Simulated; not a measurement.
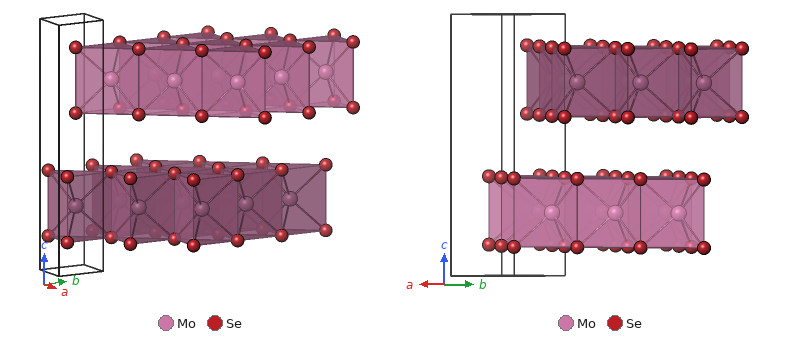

Polyhedra are drawn about Mo (bonds: Mo–Se below 2.8 Å); other atoms are plain spheres. Two views of the same piece.

System MoSe₂ (space group P6_3/mmc, No. 194); source of the atomic positions: the geometry relaxed with the program, DFT, PBE-D4, plane waves, PAW; the starting structure was generated, so it need not be a known form of this composition.

What figure surrounds each Mo atom, and what does it share with the other drawn polyhedra?

Mo: MoSe6 trigonal prism, sharing edges with six neighbours.

What is the connectivity of the polyhedra: isolated, groups, chains, layers or framework?

They form layers of edge-sharing trigonal prisms parallel to (001).

How far apart are the centres of linked polyhedra?

Centre to centre across a shared edge: 3.28 Å.

Run time: the PBE-D4 relaxation behind this (6 atoms in its input) took 7.4 s of wall time on 8 threads of Intel Xeon Platinum 8488C (Sapphire Rapids), with a peak memory of 0.83 GiB. The host was shared, so the time is rough. The program was a development build.
